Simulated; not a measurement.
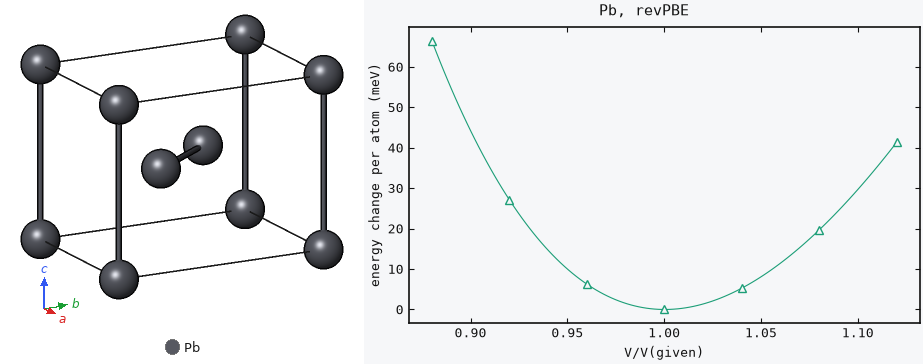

The figure shows the energy change per atom against V/V(given) for Pb, space group P6/mmm (No. 191). The conventional cell is drawn beside the plot.

Cell as given: a = 5.753 Å, b = 5.753 Å, c = 3.472 Å, α = 90.00°, β = 90.00°, γ = 120.00°; 3 atoms.

Method: plane-wave DFT, scalar-relativistic PAW made under PBE with cores redone for the functional, no dispersion; the given relaxed cell is scaled uniformly, energy at zero smearing counts from the unscaled cell, pressure at the given Fermi-Dirac smearing is positive in compression. Level: revPBE, no spin polarisation.

```
       setting   value
   wave cutoff  420 eV
smearing width  0.1 eV
        k mesh  7×7×10
```

V(given) is 33.17 Å³/atom.

This calculation gives: equilibrium volume 33.18 Å³/atom and bulk modulus 34.7 GPa.

Now the level changes from revPBE to BLYP, each curve being scaled from that level's own relaxed cell. How do these quantities change?

The equilibrium volume rises from 33.18 to 35.13 Å³/atom (+5.9 %) and the bulk modulus falls from 34.7 to 30.6 GPa (−12 %).

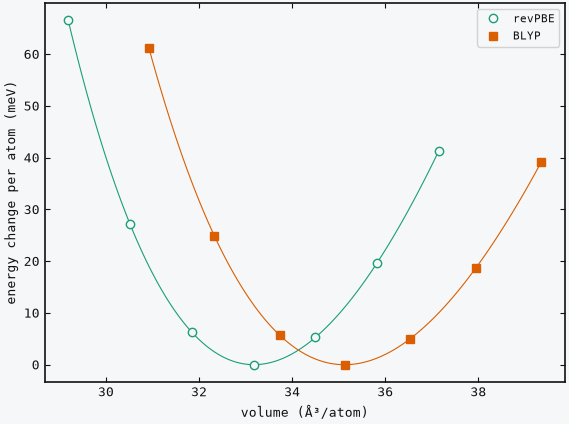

The two results together.

V0 and the bulk modulus come from third-order Birch–Murnaghan fits.

Wall time of the runs with 3 atoms in the input: revPBE equation of state (7 runs), 2.5 to 4.5 s each; BLYP equation of state (7 runs), 4.6 to 6.4 s each. They ran on 2 threads (processor not recorded). The times give a sense of scale, and aren't a controlled comparison. The program was a development build.
